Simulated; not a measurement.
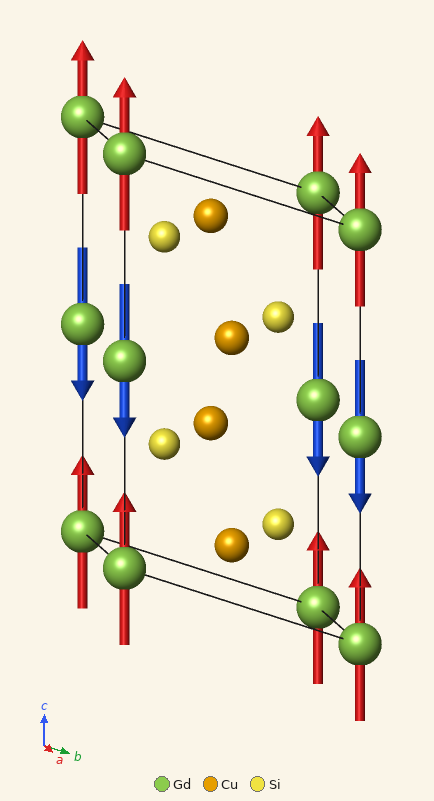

The image is a spheres-only drawing of a crystal, viewed slightly off an axis. Lines trace the edges of the cell (the run's own, in a reduced setting). Arrows are the site magnetic moments above 0.25 μB (those induced on non-metal atoms are left out); longer means larger, and red and blue are up and down (without spin-orbit coupling the axis itself is arbitrary).

This is the state reached for GdCu$_{2}$Si$_{2}$. Run with DFT PBE, scalar-relativistic, plane waves, PAW and these settings: 420 eV cutoff, k-points about 0.22 Å⁻¹ apart, Gaussian smearing of 0.05 eV, collinear spins.

**What do the arrows say about the order?**

Antiferromagnetic (within this cell). Site moments: 1 Gd +7.0 μB and 1 Gd −7.0 μB. The net spin moment of the whole cell is 0.0 μB.

Origin of the cell: a structure type known for this compound. Earlier steps of the study may have refined or changed the cell and positions. It went into a calculation with the program.

Cost: a run of the PBE single point behind this (10 atoms in its input) needed 4.6 min of wall time on 4 threads of AMD EPYC (Zen 3), with a peak memory of 2.4 GiB. The host was shared, and the program was a development build.
